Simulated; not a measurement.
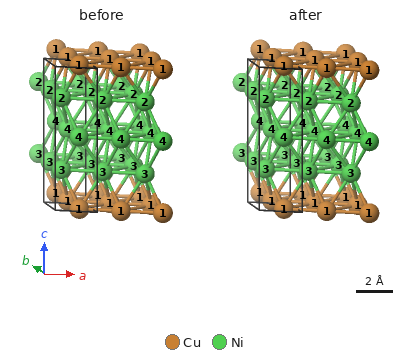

The structure of a crystal of CuNi3 (a generated structure, set up in P-6m2) (coarse preliminary run) before (left) and after (right) a relaxation, at one scale.

The picture is a ball-and-stick view of the cell of the calculation, repeated 3 × 3 × 1 with one cell outlined, seen slightly off an axis.

Level of theory: DFT PBE, scalar-relativistic, plane waves, PAW.

Input file:
```yaml
crystal:
  lattice:
    - [2.44298931, 0.0, 0.0]
    - [-1.22149465, 2.1156908, 0.0]
    - [0.0, 0.0, 8.30389054]
  atoms:
    - { symbol: Cu, position: [0.66666667, 0.33333333, 0.0] }
    - { symbol: Ni, position: [0.33333333, 0.66666667, 0.75], spin: -2.0 }
    - { symbol: Ni, position: [0.33333333, 0.66666667, 0.25], spin: 2.0 }
    - { symbol: Ni, position: [0.66666667, 0.33333333, 0.5], spin: 2.0 }
basis:
  ecutwfc: 420
kpoints:
  mp_grid: { grid: [12, 12, 2] }
hamiltonian:
  xc: pbe
scf:
  occupations: { method: gaussian, width: 0.1 }
  lower_state_search: "off"
output:
  forces: true
  stress: true
  eigenvalues: true
  populations: true
magnetization:
  spin_polarized: true
relax:
  adjacent_minimum: "off"
  f_tol: 0.04
  max_steps: 70
  cell: { stress_tol: 0.4 }
```

Run as
```bash
dft run input.yaml --threads 4 --pin off --max-ram 8192MiB --backend cpu --events-out ev --progress --plain --runs-dir out
```

Q: Describe what moved and what it gained.

A: The largest moves relative to the cell, 0.038 Å, are those of Ni2 and Ni3. Ni2 goes along −c. Cu stays in place. The drawn cell changes as follows: a = b 2.443 → 2.499 Å (+2.3 %), c 8.304 → 8.259 Å (−0.5 %); the volume changes by +4.1 %. Among the contacts that change: Ni2–Ni2 2.443 → 2.499 Å, Cu1–Cu1 2.443 → 2.499 Å, Cu1–Ni2 2.510 → 2.550 Å, Ni2–Ni4 2.510 → 2.488 Å. The space group stays P-6m2 (No. 187). After 3 accepted moves (4 points after the start) the energy has fallen by 18.8 meV per atom. Largest force component: 0.36 eV/Å at the start, 0.0018 eV/Å at the end. The pressure goes from 8.05 to −0.05 GPa. At 1 point the geometry stayed and the basis and grid were re-selected for the new cell (energy shift of 0.2 meV per atom at most each time). The program noted that the starting moments weren't kept.

Limits of the set-up: the k-point mesh is coarse for a cell with partly filled bands.

Cost: the PBE cell relaxation behind this (4 atoms in its input) took 52 s on 4 threads of Intel Xeon at 2.7 GHz, with a peak memory of 0.51 GiB. The host was shared with other jobs. The program was a development build.
